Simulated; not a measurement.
**TaN: density, localisation and related maps**

Input

```
crystal:
  lattice:
    - [3.1182143121, 2.921e-07, 0.0]
    - [-1.559107409, 2.7004526627, 0.0]
    - [0.0, 0.0, 7.6801128751]
  atoms:
    - { symbol: Ta, position: [0.0, 0.0, 0.0] }
    - { symbol: "N", position: [0.6666666667, 0.3333333333, 0.1666666667] }
    - { symbol: Ta, position: [0.3333333333, 0.6666666667, 0.3333333333] }
    - { symbol: "N", position: [0.0, 0.0, 0.5] }
    - { symbol: Ta, position: [0.6666666667, 0.3333333333, 0.6666666667] }
    - { symbol: "N", position: [0.3333333333, 0.6666666667, 0.8333333333] }
basis:
  ecutwfc: 420
kpoints:
  mp_grid: { grid: [12, 12, 6] }
hamiltonian:
  xc: pbe
scf:
  occupations: { method: gaussian, width: 0.1 }
output:
  forces: true
  stress: true
  eigenvalues: true
  write_density: true
  write_potential: true
  elf: true
  volumetric_format: npy
relax:
  adjacent_minimum: "off"
  f_tol: 0.005
  max_steps: 80
  cell: { stress_tol: 0.05 }
```

Command:

```sh
dft run input.yaml --threads 1 --pin off --max-ram 2560MiB --backend cpu --events-out ev --progress --plain --runs-dir out
```

Below, planes, directions and counts refer to the conventional cell (a = 3.13 Å, b = 3.13 Å, c = 7.62 Å, α = 90.00°, β = 90.00°, γ = 120.00°).

The fields are those of the run's last geometry, not of the input's.

Space group R-3m; a generated structure, not necessarily the stable one.

These are results of an electronic-structure code, DFT PBE, scalar-relativistic, plane waves, PAW, not measurements.

Core electrons are frozen (PAW), and the valence fields are smoothed inside the atomic spheres.

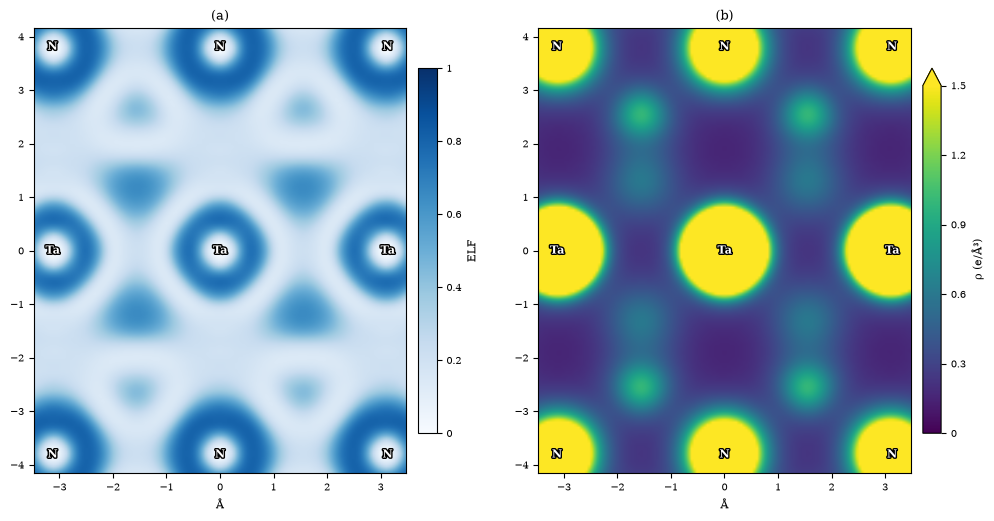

Figure 1. (a) ELF; (b) valence charge density (pseudo) on the (100) plane of the conventional cell.

**Read the bonding off the picture.**

The plane passes through Ta and N nuclei. Atoms just off the plane (N, 0.9 Å away and Ta, 0.9 Å away) can leave unmarked features too. Ta–Ta (3.13 Å): the density is about 0.23 e/Å³ at the midpoint; the ELF is about 0.20 at the midpoint; no shared electron pair shows on this line. Between the atoms the lowest density in this plane is 0.16 e/Å³. The features right at Ta lie inside the PAW spheres, where the map follows smoothed inner orbitals and isn't to be read closely.

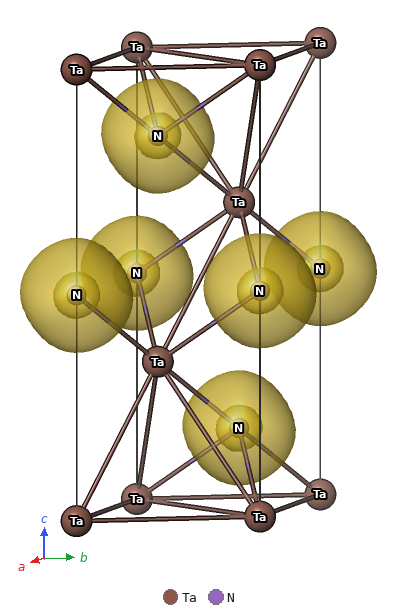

Figure 2. Isosurface of the electron localisation function at 0.6 (yellow), seen slightly off an axis. Core shells and regions of very low density are left out. Sticks mark near contacts.

**Identify the bonds, lone pairs and shells in this picture.**

At this value the surface marks out three regions wrapped around N (the valence shell of each), counted in one cell of 6 atoms. Any copies at cell faces, edges or corners count once. Along the contacts the grid gives the following. Ta–N (2.21 Å): the ELF peaks at about 0.80 in the valence shell of N, 0.7 Å from its nucleus, and is about 0.15 at the midpoint; no localised pair shows between them. Ta–Ta (3.12 Å): the ELF is about 0.20 at the midpoint; no localised pair shows between them.

**Metal or insulator at this level of theory?**

It has no gap at the Fermi level in this calculation; for some compounds with open d or f shells that is a failure of the functional, or of the magnetic order tried, and not a property.

Cost: a run of the PBE cell relaxation behind this (6 atoms in its input) took 54 s on one thread of Arm Neoverse V2, with a peak memory of 0.45 GiB. The host was shared, so the time is rough. The program was a development build.
